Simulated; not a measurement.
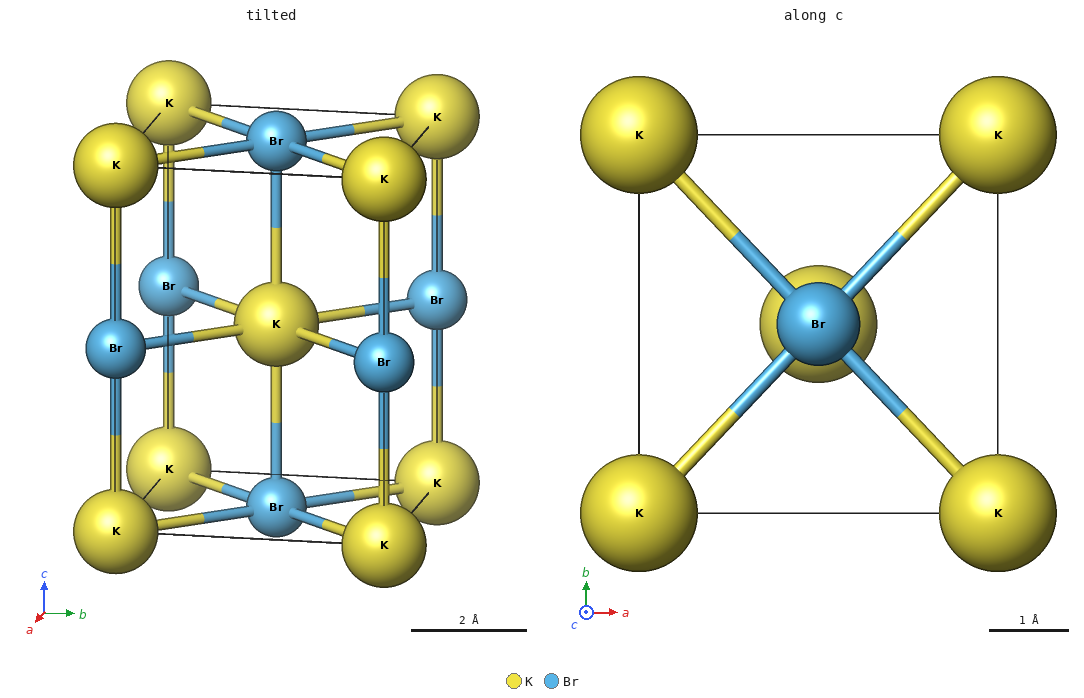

Ball-and-stick drawing of the structure, looking slightly off an axis and along the c axis. The conventional unit cell is drawn as a box.

KBr, space group Immm (No. 71), a = 4.547 Å, b = 4.793 Å, c = 6.604 Å, α = 90.00°, β = 90.00°, γ = 90.00°. The starting point was a structure type filled with these elements by a generator (whether the compound takes this form wasn't checked). The cell was then strained or its atoms displaced on purpose. It was run through an electronic-structure code as a DFT input.

This one geometry was computed with an electronic-structure code (DFT, plane waves, PAW) at three levels of theory: r2SCAN, HSE06 and PBE. It was relaxed with r2SCAN and then strained.

Q: How does the band gap change with the level of theory?

A: PBE: a gap of 4.36 eV, direct; r2SCAN: a gap of 5.00 eV, direct; HSE06: a gap of 5.52 eV, direct.

Q: Collect the results in a table.

A:
| level | cutoff (eV) | k-mesh of the run's cell | gap (eV) | pressure (GPa) |
| --- | --- | --- | --- | --- |
| r2SCAN | 500 | 6×6×6 | 5.00 | 0.0 |
| HSE06 | 420 | 4×4×4 | 5.52 | 0.4 |
| PBE | 420 | 6×6×6 | 4.36 | 0.7 |

Gaps are taken on the k-mesh, the band path or extra points of each run.

Wall time of the runs with 2 atoms in the input: PBE single point, 0.81 s; r2SCAN single point, 2 s; HSE06 single point, 11 s. They ran on 4 threads (processor not recorded). This isn't a like-for-like benchmark. The program was a development build.
